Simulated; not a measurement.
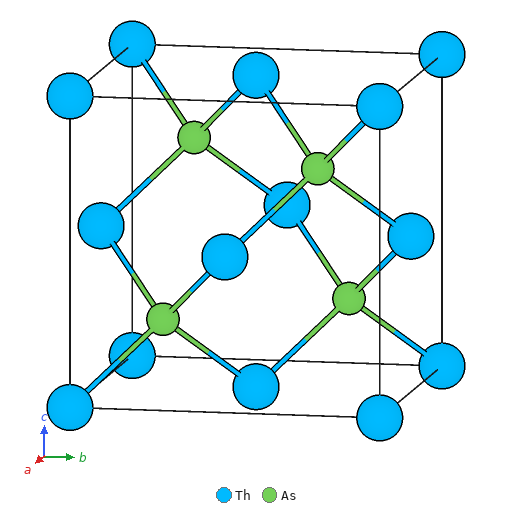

System: ThAs, space group F-43m (No. 216) (cell built by us, not taken from a database). The picture shows the conventional cell.

Structure:
```
CELL_PARAMETERS angstrom
0.00000 3.27567 3.27567
3.27567 0.00000 3.27567
3.27567 3.27567 0.00000
ATOMIC_POSITIONS crystal
Th 0.00000 0.00000 0.00000
As 0.25000 0.25000 0.25000
```

Calculation: plane-wave density functional theory, PAW datasets, Gaussian smearing 0.05 eV: harmonic lattice thermodynamics at fixed volume from displacements in the supercell given; kB is Boltzmann's constant. Level: PBEsol, no spin polarisation.

PAW set soft_2; wave cutoff 420 eV; k mesh of unit cell 8×8×8; supercell (2, 2, 2).

What does the calculation give for the phonon free energy and phonon entropy against temperature? The temperature takes the values 100, 200, 300, 400, 500, 600, 700, 800, 900, 1000 K.

The phonon free energy falls from 6 meV/atom at temperature 100 K to −573 meV/atom at 1000 K. The phonon entropy rises from 3.149 kB/atom at temperature 100 K to 9.662 kB/atom at 1000 K. The zero point phonon energy is 20.7 meV/atom.

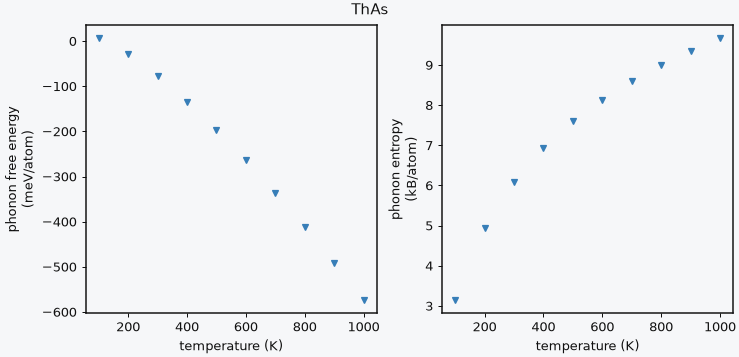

Limits of the calculation: a metal or a gap under 0.1 eV, low and unstable modes depend on mesh and smearing.

Run time: the PBEsol phonon run behind this took 3.8 min of wall time on 4 threads (processor not recorded). The program was a development build.
